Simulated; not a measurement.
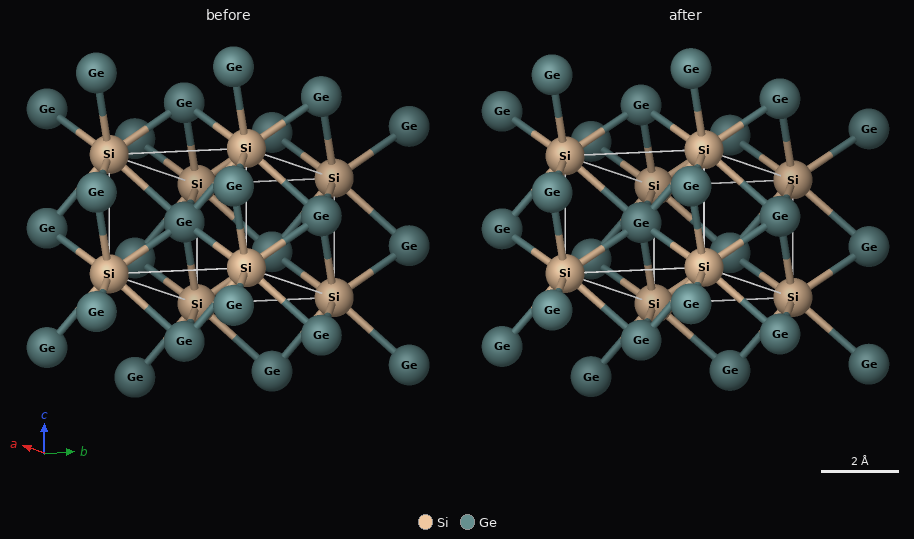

The structure of solid SiGe (built on the tungsten carbide_187 type) before (left) and after (right) a relaxation, at one scale.

The picture is a ball-and-stick view of the cell of the calculation, seen from a free direction.

Case: tungsten carbide type (P-6m2, No. 187).

Method: DFT PBE, scalar-relativistic, plane waves, PAW. Settings: plane-wave cutoff 420 eV; k-point mesh 15 × 15 × 14; occupations gaussian; smearing width 0.1 eV; no spin polarisation; cell and atoms relaxed; force threshold 0.01 eV/Å; at most 80 steps.

Summarise the run.

The energy falls by 2.8 meV per atom in 4 accepted moves (5 points after the start). All forces vanish by symmetry, so only the cell relaxes. The pressure goes from 0.44 to −0.01 GPa. The SCF was repeated once at an unchanged geometry on a basis and grid sized afresh for the cell, which shifted the energy by less than 0.05 meV per atom at most. No atom moves by more than 0.005 Å relative to the cell. The drawn cell changes as follows: a = b 3.617 → 3.664 Å (+1.3 %), c 3.232 → 3.186 Å (−1.4 %); the volume changes by +1.2 %. Among the contacts that change: Ge–Si 2.640 → 2.648 Å. The space group stays P-6m2 (No. 187). The run took roughly 70 core-seconds on a shared host.
